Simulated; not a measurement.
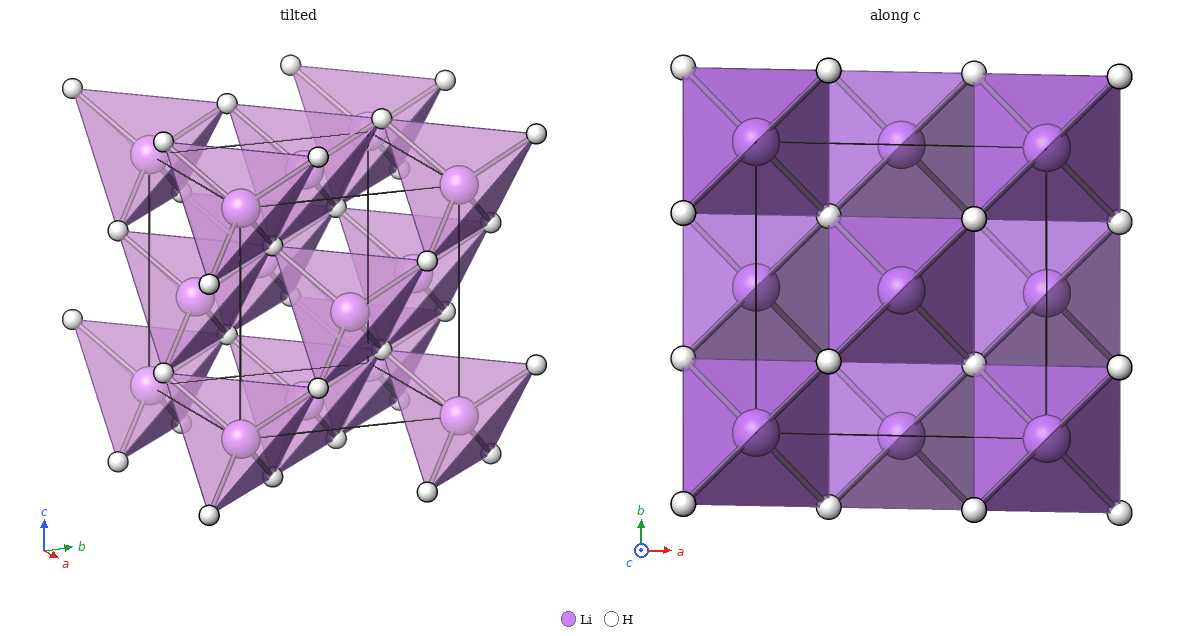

This polyhedral model is shown slightly off an axis and along the c axis. The wireframe shows the drawn cell (a repeat of the simulation cell). A few atoms beyond the faces are included.

LiH, a = 4.290 Å, b = 4.290 Å, c = 4.290 Å, α = 90.00°, β = 90.00°, γ = 91.17°. Strictly the space group is Imm2 (No. 44, within 0.01 Å). It is a distorted form of a face-centred cubic structure, space group F-43m (No. 216) within 0.25 Å: zinc blende (sphalerite type). Its origin is a structure type filled with these elements by a generator (whether the compound takes this form wasn't checked). The cell was then strained or its atoms displaced on purpose. A calculation with the program used it as input.

This one geometry was computed with an electronic-structure code (DFT, plane waves, PAW) at three levels of theory: PBE, HSE06 and r2SCAN. It was relaxed with r2SCAN and then strained.

**How does the band gap change with the level of theory?**

PBE: a gap of 4.16 eV, indirect; r2SCAN: a gap of 4.68 eV, indirect; HSE06: a gap of 5.21 eV, indirect.

**Collect the results in a table.**

| level | cutoff (eV) | k-mesh of the run's cell | gap (eV) | pressure (GPa) |
| --- | --- | --- | --- | --- |
| PBE | 420 | 10×10×10 | 4.16 | -0.1 |
| HSE06 | 420 | 8×8×8 | 5.21 | -0.3 |
| r2SCAN | 500 | 10×10×10 | 4.68 | 0.0 |

Gaps are taken on the k-mesh, the band path or extra points of each run.

Wall time of the runs with 2 atoms in the input: PBE single point, 0.78 s; r2SCAN single point, 1.6 s; HSE06 single point, 14 s. They ran on 4 threads (processor not recorded). Each time covers all that its run computed. The program was a development build.
